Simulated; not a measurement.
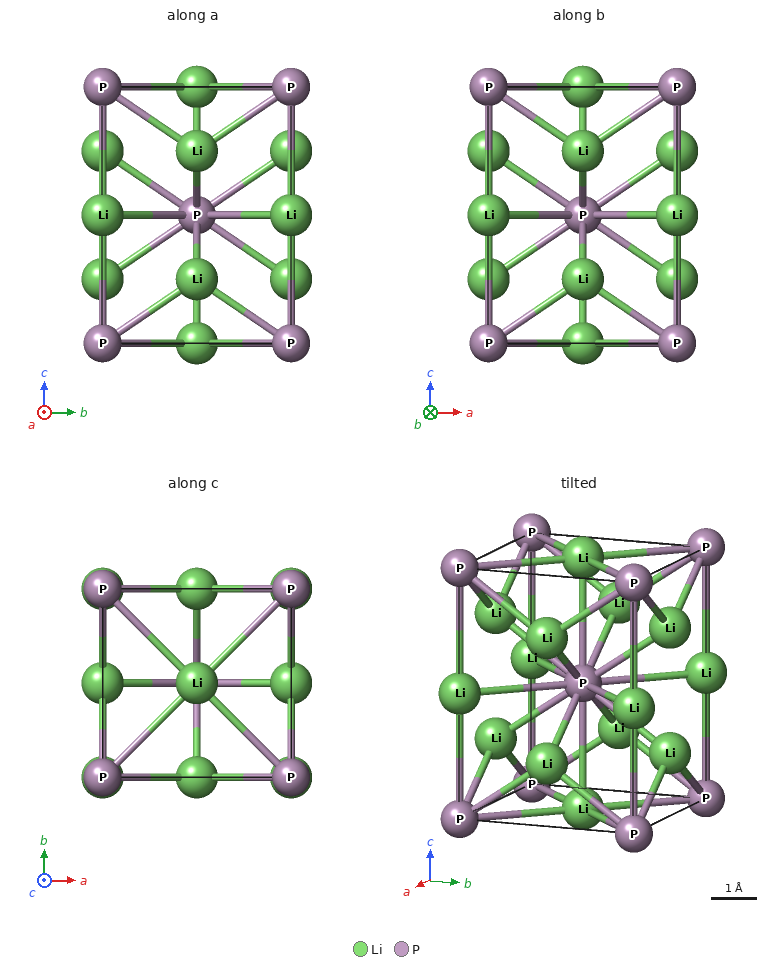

The image is a ball-and-stick drawing of a crystal, viewed along the a axis, along the b axis, along the c axis and slightly off an axis. One conventional unit cell is framed, with atoms on its boundary repeated.

Lattice parameters: a = 4.1940 Å, b = 4.1940 Å, c = 5.7040 Å, α = 90.000°, β = 90.000°, γ = 90.000°.

Record the structure as a CIF in P1 with every atom of the cell.

Answer.
```cif
data_structure
_symmetry_space_group_name_H-M 'P 1'
_symmetry_Int_Tables_number 1
_cell_length_a 4.1940
_cell_length_b 4.1940
_cell_length_c 5.7040
_cell_angle_alpha 90.000
_cell_angle_beta 90.000
_cell_angle_gamma 90.000
_cell_volume 100.33
loop_
_atom_site_label
_atom_site_type_symbol
_atom_site_fract_x
_atom_site_fract_y
_atom_site_fract_z
_atom_site_occupancy
Li1 Li 0.5000 0.0000 0.2500 1
Li2 Li 0.0000 0.5000 0.2500 1
Li3 Li 0.0000 0.0000 0.5000 1
P1 P 0.0000 0.0000 0.0000 1
Li4 Li 0.0000 0.5000 0.7500 1
Li5 Li 0.5000 0.0000 0.7500 1
Li6 Li 0.5000 0.5000 0.0000 1
P2 P 0.5000 0.5000 0.5000 1
```

Starting structure: a structure type filled with these elements by a generator (whether the compound takes this form wasn't checked). The cell was then strained or its atoms displaced on purpose. It was run through an electronic-structure code as a DFT input.

The r2SCAN single point behind this (4 atoms in its input) took 1.9 s of wall time on 4 threads (processor not recorded). The program was a development build.
